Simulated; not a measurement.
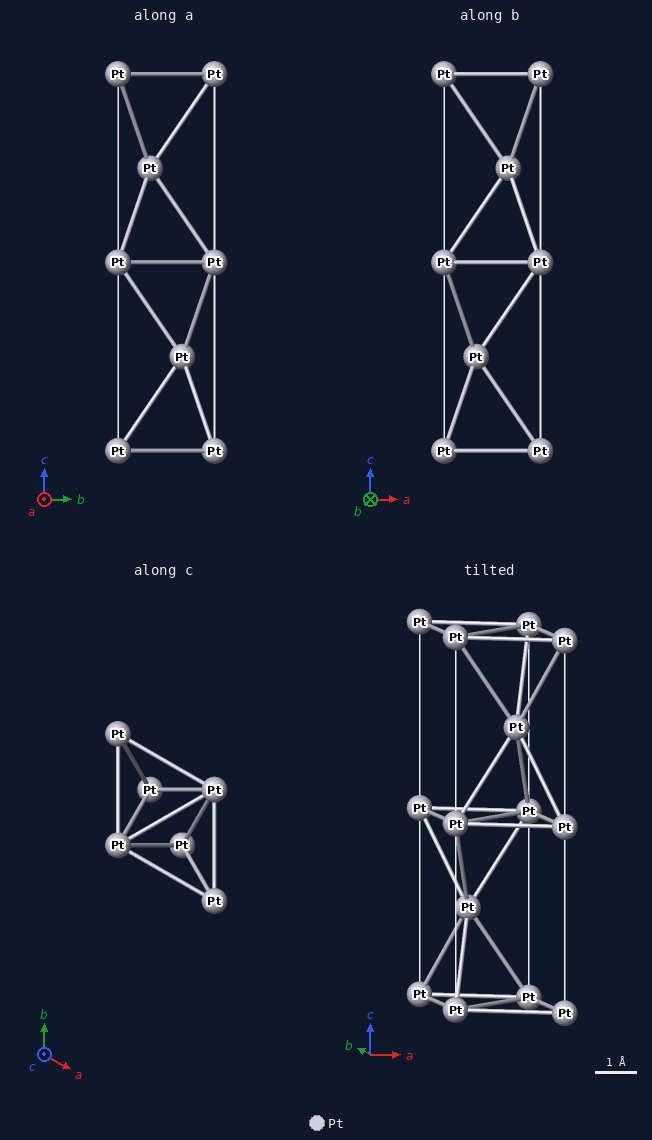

Structure drawing (ball-and-stick), viewed along the a axis, along the b axis, along the c axis and slightly off an axis. Lines trace the edges of the conventional unit cell.

Lattice parameters: a = 2.756 Å, b = 2.756 Å, c = 9.330 Å, α = 90.00°, β = 90.00°, γ = 120.00°. Put a along x and b in the xy plane.

### Give the structure in the form of a POSCAR file.

```
Pt
1.0
     2.756    0.000    0.000
    -1.378    2.387    0.000
     0.000    0.000    9.330
Pt
4
Direct
  0.0000 0.0000 0.0000
  0.0000 0.0000 0.5000
  0.3333 0.6667 0.2500
  0.6667 0.3333 0.7500
```

Its origin is a structure type filled with this element by a generator (whether the element takes this form wasn't checked). Atoms and cell were optimised with DFT, r2SCAN, plane waves (500 eV) with PAW, scalar-relativistic.

Timing: a run of the r2SCAN relaxation behind this (4 atoms in its input) took 14 min on 2 threads of Arm Neoverse V2, with a peak memory of 1.4 GiB. The host was shared, so the time is rough. The program was a development build.
